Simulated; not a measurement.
A series of calculations on LaN

## 1. Relaxation

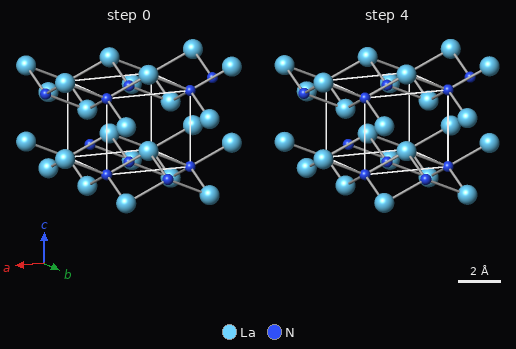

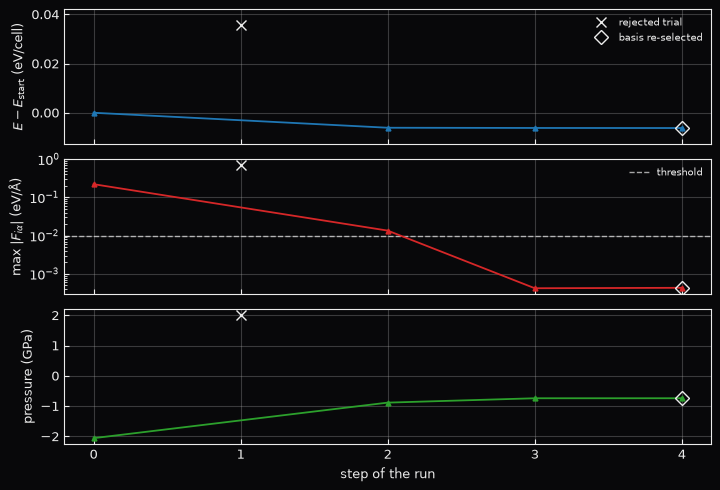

First and last geometry of a relaxation of crystalline LaN (built on the PbO type), with the history of the run. A ball-and-stick model of the cell of the calculation, seen from a free direction.

Case: volume × 1.020.

All numbers below come from an electronic-structure code, DFT PBE, scalar-relativistic, plane waves, PAW.

Input file:
```yaml
crystal:
  lattice:
    - [4.4867665806, 0.0, 0.0]
    - [0.0, 4.4867665806, 0.0]
    - [0.0, 0.0, 3.7963636757]
  atoms:
    - { symbol: La, position: [0.5, 0.0, 0.2598469653] }
    - { symbol: La, position: [0.0, 0.5, 0.7401530347] }
    - { symbol: "N", position: [0.0, 0.0, 0.0] }
    - { symbol: "N", position: [0.5, 0.5, 0.0] }
basis:
  ecutwfc: 420
  ecutrho_ratio: 4
kpoints:
  mp_grid: { grid: [8, 8, 10] }
hamiltonian:
  xc: pbe
scf:
  occupations: { method: gaussian, width: 0.05 }
output:
  forces: true
  stress: true
  eigenvalues: true
relax:
  f_tol: 0.01
  max_steps: 40
  cell: { stress_tol: 0.1, fix: [volume] }
```

Command:
```bash
dft run input.yaml --threads 2 --pin off --max-ram 2662MiB --backend cpu --events-out ev --progress --plain --runs-dir out
```

**Did the run converge, and what did it change?**

It converged. Over 2 accepted moves (4 points after the start) the energy falls by 6.2 meV per cell of the calculation. Largest force component: 0.22 eV/Å at the start, 0.00043 eV/Å at the end. Pressure: −2.06 GPa at the start and −0.74 GPa at the end. The line search rejected the trial step at point 1 of the run, counted from 0. The SCF was repeated once at an unchanged geometry on a basis and grid sized afresh for the cell, which shifted the energy by less than 0.05 meV per cell of the calculation at most. The largest moves relative to the cell, 0.021 Å, are those of La1 and La2. La1 goes along −c. N stays in place. The drawn cell changes at constant volume: a = b 4.487 → 4.470 Å (−0.4 %), c 3.796 → 3.824 Å (+0.7 %). Near-neighbour distances that change, for instance: La1–N3 2.451 → 2.437 Å. The space group stays P4/nmm (No. 129). The run took 21 s on 2 threads of Arm Neoverse V2, on a shared host, peak memory 0.43 GiB.

```
step  E − E(0), meV/atom  largest force component, eV/Å  pressure, GPa                      note
   0                0.00                         0.2222          -2.06                          
   1                8.90                         0.7129           2.02                  rejected
   2               -1.52                         0.0135          -0.89                          
   3               -1.55                         0.0004          -0.74                          
   4               -1.55                         0.0004          -0.74  same geometry, new basis
```

## 2. Relaxation

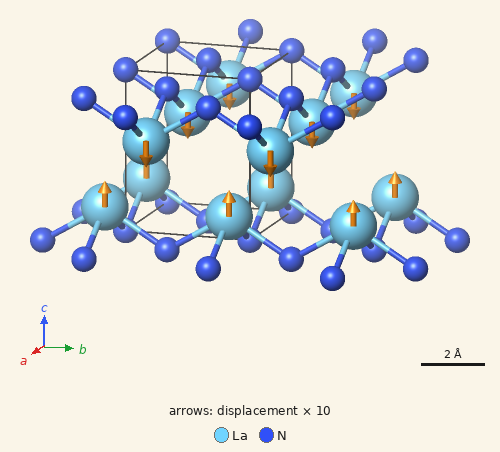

A relaxation of solid LaN (built on the PbO type). The starting structure is drawn; orange arrows show the displacements (the part carried along by the change of the cell is left out), magnified 10 times.

Style: ball-and-stick. Shown: the cell of the calculation, repeated 2 × 2 × 1 with one cell outlined, slightly off an axis.

Method: DFT PBE, scalar-relativistic, plane waves, PAW.

Input
```yaml
crystal:
  lattice:
    - [4.1844698088, 0.0, 0.0]
    - [0.0, 4.1844698088, 0.0]
    - [0.0, 0.0, 5.2727802691]
  atoms:
    - { symbol: La, position: [0.5, 0.0, 0.2368] }
    - { symbol: La, position: [0.0, 0.5, 0.7632] }
    - { symbol: "N", position: [0.0, 0.0, 0.0] }
    - { symbol: "N", position: [0.5, 0.5, 0.0] }
basis:
  ecutwfc: 420
  ecutrho_ratio: 4
kpoints:
  mp_grid: { grid: [8, 8, 6] }
hamiltonian:
  xc: pbe
scf:
  occupations: { method: gaussian, width: 0.05 }
output:
  forces: true
  stress: true
  eigenvalues: true
relax:
  f_tol: 0.01
  max_steps: 60
  cell: { stress_tol: 0.04 }
```

Run as
```bash
dft run input.yaml --threads 2 --pin off --max-ram 2662MiB --backend cpu --events-out ev --progress --plain --runs-dir out
```

> Describe the change and its energy.

Over 11 accepted moves (14 points after the start) the energy falls by 1.323 eV per cell of the calculation. The largest force component goes from 3.1 to 0.00026 eV/Å. Pressure: −5.29 GPa at the start and 0.00 GPa at the end. The line search rejected the trial step at point 8 of the run, counted from 0. The SCF was repeated twice at an unchanged geometry on a basis and grid sized afresh for the cell, which shifted the energy by 9.3 meV per cell of the calculation at most. The largest moves relative to the cell, 0.087 Å, are those of La1 and La2. La2 goes along −c. N stays in place. The volume changes by −18.8 %, with a = b 4.184 → 4.457 Å (+6.5 %), c 5.273 → 3.771 Å (−28.5 %). Among the angles between lasting bonds that change: N3–La1–N3 118.3° → 132.5°, La1–N3–La1 118.3° → 132.5°, N3–La1–N4 74.8° → 80.7°. The space group stays P4/nmm (No. 129).

Limits of the set-up: layers or molecules are held without a dispersion correction, so any spacing between them is unreliable.

## 3. A change

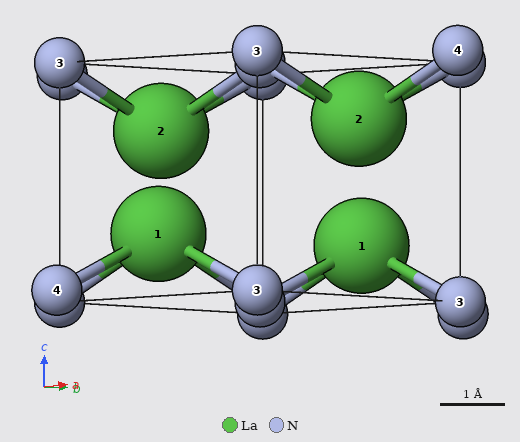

Reference structure: solid LaN (built on the PbO type). The picture is a ball-and-stick view of the cell of the calculation, seen from a free direction.

Theory: DFT PBE, scalar-relativistic, plane waves, PAW. (plane-wave cutoff 420 eV; k-point mesh 8 × 8 × 10; occupations gaussian; smearing width 0.05 eV; no spin polarisation)

Change: The cell is strained by +0.5 % along [0 1 −1], −0.5 % along [0 1 1], none along the third axis (volume 0.0 %), the atoms keeping their fractional coordinates. No relaxation follows.

> What does the calculation give for the changed structure?

Among the bonded contacts that change: La–N 2.435 → 2.426 to 2.444 Å. The space group (tolerance 0.01 Å) goes from P4/nmm (No. 129) to P2_1/m (No. 11). The energy changes by less than 1 meV per atom. Pressure: 0.0 GPa before, 0.0 GPa after. The principal stresses (compression positive) are 0.3 GPa along [0 1 1], −0.3 GPa along [0 1 −1], none along the third axis. The largest forces, 0.069 eV/Å, act on La1 and La2; on La1 it points along +b.
